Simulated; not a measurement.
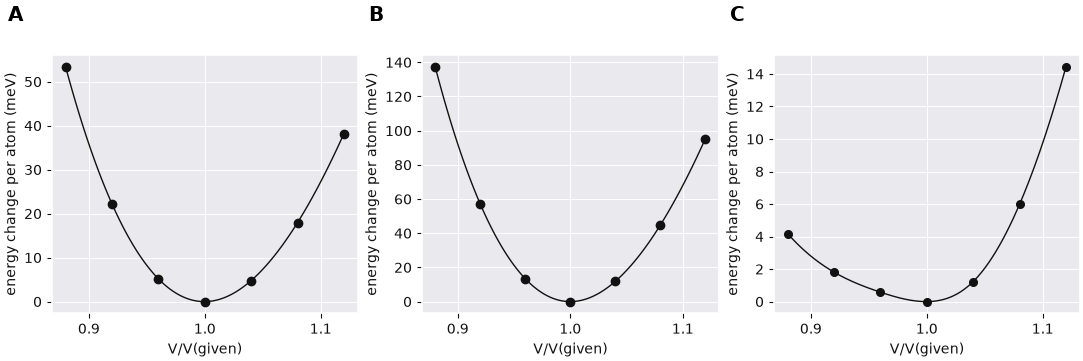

Each panel shows the energy change per atom against V/V(given) for one of these solids: Be, P6_3/mmc (No. 194), 7.6 Å³/atom; C, P6_3/mmc (No. 194), 8.6 Å³/atom; Sc, Fd-3m (No. 227), 27.0 Å³/atom.

How it was computed, with an electronic-structure code: plane-wave DFT, scalar-relativistic PAW made under PBE with cores redone for the functional, no dispersion; the given relaxed cell is scaled uniformly, energy at zero smearing counts from the unscaled cell, pressure at the given Fermi-Dirac smearing is positive in compression. Level: LDA, no spin polarisation.

**Match the panels to the solids.**

A is Be (energy change per atom from 0.00 meV to 53.32 meV, V0 7.548 Å³/atom, B0 132 GPa); B is C (energy change per atom from 0 meV to 137 meV, V0 8.555 Å³/atom, B0 294 GPa); C is Sc (energy change per atom from 0.00 meV to 14.42 meV).

For C, limits of the calculation: bonds stretch with the cell, so the curve is stiffer than the relaxed crystal.

Cost: 21 timed runs behind this (inputs of 2 to 4 atoms) took 0.41 to 2 s of wall time each (median 0.87 s), on 2 to 4 threads (processor not recorded). The program was a development build.
